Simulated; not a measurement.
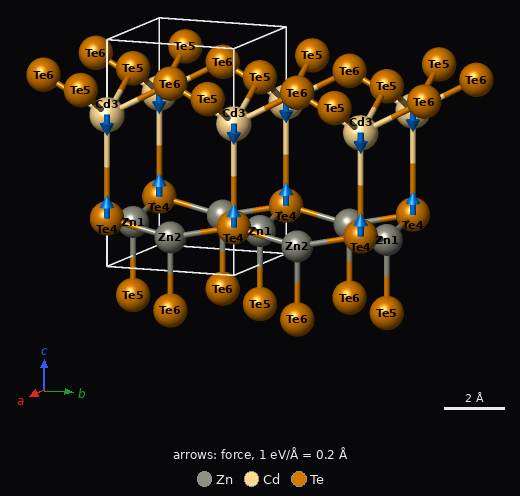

Starting geometry of solid Zn₂CdTe₃ (a generated structure, set up in P4mm) (coarse preliminary run) with the computed forces as blue arrows. A ball-and-stick model of the cell of the calculation, repeated 1 × 2 × 1 with one cell outlined, seen slightly off an axis.

These are results of DFT PBE, scalar-relativistic, plane waves, PAW, not measurements. Settings: plane-wave cutoff 420 eV; k-point mesh 4 × 4 × 2; occupations gaussian; smearing width 0.1 eV; no spin polarisation; cell and atoms relaxed; force threshold 0.04 eV/Å; at most 70 steps.

Question: What follows when this structure is relaxed?

Answer: It isn't relaxed: the largest force vector, on Te4, is 3.99 eV/Å. The final displacements follow the starting forces only in part (cosine between the two patterns 0.70). Te4 moves most relative to the cell: 0.46 Å along +c. Largest moves by element: Te 0.46 Å, Cd 0.05 Å, Zn 0.01 Å. The drawn cell changes as follows: a = b 4.616 → 5.420 Å (+17.4 %), c 7.744 → 7.469 Å (−3.6 %); the volume changes by +33.0 %. Some distances before and after: Cd3–Te4 3.534 → 2.904 Å, Te5–Te6 3.264 → 3.833 Å, Zn1–Te4 2.360 → 2.871 Å, Cd3–Te5 2.610 → 2.897 Å. Bond angles that change, for instance: Te4–Zn1–Te4 155.8° → 141.5°, Zn1–Te4–Zn1 155.8° → 141.5°, Te5–Cd3–Te5 124.3° → 138.6°. The space group stays P4mm (No. 99). Over 8 accepted moves (10 points after the start) the energy falls by 696 meV per atom. Largest force component: 4 eV/Å at the start, 0.012 eV/Å at the end. The pressure goes from 20.42 to −0.07 GPa. At 2 points the geometry stayed and the basis and grid were re-selected for the new cell (energy shift of 9.9 meV per atom at most each time). Cost: 100 s on 1 thread of Intel(R) Xeon(R) Platinum 8488C (Sapphire Rapids) (shared host), peak memory 0.56 GiB.

Limits of the set-up: the k-point mesh may be coarse for a cell with partly filled bands.
